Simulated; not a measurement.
System: In3GaAs4.

The calculation's input:

```
crystal:
  lattice:
    - [4.2879792973, -2.89e-08, 0.0]
    - [-2.1439896236, 3.7134990168, 0.0]
    - [0.0, 0.0, 14.1359642]
  atoms:
    - { symbol: In, position: [0.0, 0.0, 0.250533] }
    - { symbol: In, position: [0.6666666667, 0.3333333333, 0.994509] }
    - { symbol: In, position: [0.6666666667, 0.3333333333, 0.50671] }
    - { symbol: Ga, position: [0.0, 0.0, 0.750742] }
    - { symbol: As, position: [0.0, 0.0, 0.439813] }
    - { symbol: As, position: [0.0, 0.0, 0.927847] }
    - { symbol: As, position: [0.6666666667, 0.3333333333, 0.183819] }
    - { symbol: As, position: [0.6666666667, 0.3333333333, 0.697026] }
basis:
  ecutwfc: 500
kpoints:
  mp_grid: { grid: [12, 12, 4] }
  band_path:
    path:
      - [[0.0, 0.0, 0.0], [0.5, 0.0, 0.0], [0.33333333, 0.33333333, 0.0], [0.0, 0.0, 0.0], [0.0, 0.0, 0.5], [0.5, 0.0, 0.5], [0.33333333, 0.33333333, 0.5], [0.0, 0.0, 0.5]]
      - [[0.5, 0.0, 0.5], [0.5, 0.0, 0.0]]
      - [[0.33333333, 0.33333333, 0.5], [0.33333333, 0.33333333, 0.0]]
    npoints: 14
hamiltonian:
  xc: r2scan
scf:
  occupations: { method: gaussian, width: 0.1 }
  n_extra_bands: 20
output:
  forces: true
  stress: true
  eigenvalues: true
  populations: true
  dos: { projected: true, de: 0.02, nscf_kmesh: { grid: [15, 15, 5] } }
  bader: true
  write_density: true
  write_potential: true
  elf: true
  volumetric_format: npy
```

Command:

```sh
dft run input.yaml --threads 4 --pin off --max-ram 8192MiB --backend cpu --events-out ev --progress --plain --runs-dir out
```

Below, planes, directions and counts refer to the conventional cell (a = 4.29 Å, b = 4.29 Å, c = 14.14 Å, α = 90.00°, β = 90.00°, γ = 120.00°).

Space group P3m1; a structure generated by program, which may or may not match a known phase; computed pressure about −2 GPa in this cell.

All numbers below come from an electronic-structure code, DFT r2SCAN, scalar-relativistic, plane waves, PAW.

**What will maps of the valence pseudo-density and electron localisation function show?**

Ga–As (2.50 Å): the density is about 0.46 e/Å³ at the midpoint, with its minimum of 0.4 e/Å³ about 1.1 Å from Ga; the ELF peaks at about 0.80 between the atoms.
In–As (2.68 Å): ρ is about 0.39 e/Å³ halfway; the ELF peaks at about 0.75 between the atoms.
In–As (2.68 Å): ρ at the midpoint is about 0.39 e/Å³; the ELF peaks at about 0.75 between the atoms.
Bader's partition of the density gives In +0.84, Ga +0.74 and As −0.85 to −0.75 e.

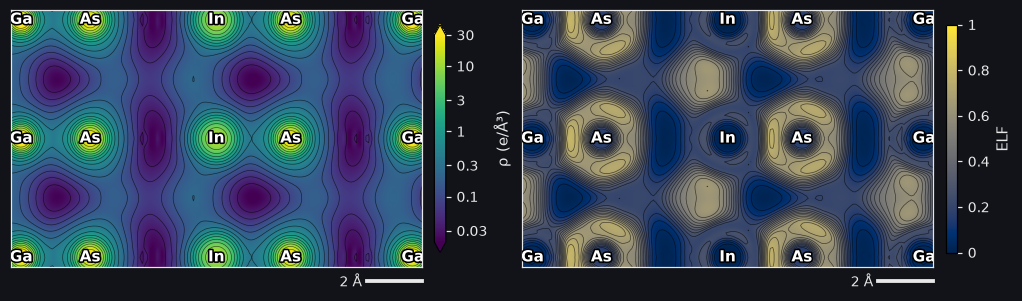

Computed valence pseudo-density and electron localisation function on the (11̄0) plane of the conventional cell, in this order. 

Core electrons are frozen (PAW), and the valence fields are smoothed inside the atomic spheres.

Cost: the r2SCAN single point behind this (8 atoms in its input) took 97 s of wall time on 4 threads of Intel Xeon 6975P-C (Granite Rapids), with a peak memory of 2.5 GiB. The host was shared with other jobs. The program was a development build.
